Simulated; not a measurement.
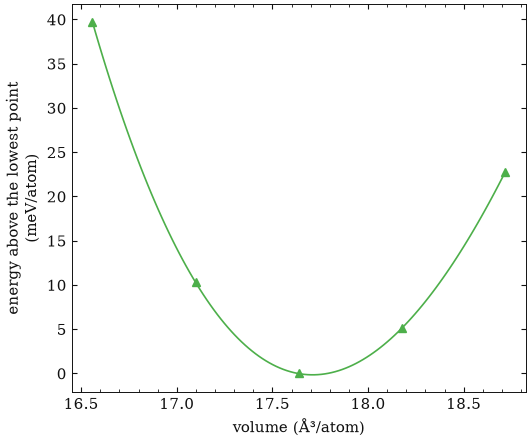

The figure shows the energy above the lowest point against volume.

Calculation (development build): equation of state of a cubic crystal from periodic Kohn-Sham density functional theory without spin, third-order Birch-Murnaghan fit to the free energies; pressure corrected for the finite basis. Level: HSE06.

Q: For which of these solids was it computed?
A. Au, Fm-3m (No. 225)
B. MgO, Fm-3m (No. 225)
C. TiFe, Pm-3m (No. 221)

A: A, Au: energy above the lowest point from 0.0 meV/atom to 39.8 meV/atom, V0 17.71 Å³/atom, B0 146 GPa. The others give: TiFe, energy above the lowest point from 0.0 meV/atom to 37.6 meV/atom, V0 12.62 Å³/atom, B0 210 GPa; MgO, energy above the lowest point from 0.0 meV/atom to 23.5 meV/atom, V0 9.276 Å³/atom, B0 166 GPa.

For Au, limits of the calculation: coarse k-mesh, values are not converged in k.

For MgO, limits of the calculation: modest k-mesh, values are not fully converged in k.

For TiFe, limits of the calculation: coarse k-mesh, values are not converged in k; run without spin, though Fe often carries a moment.
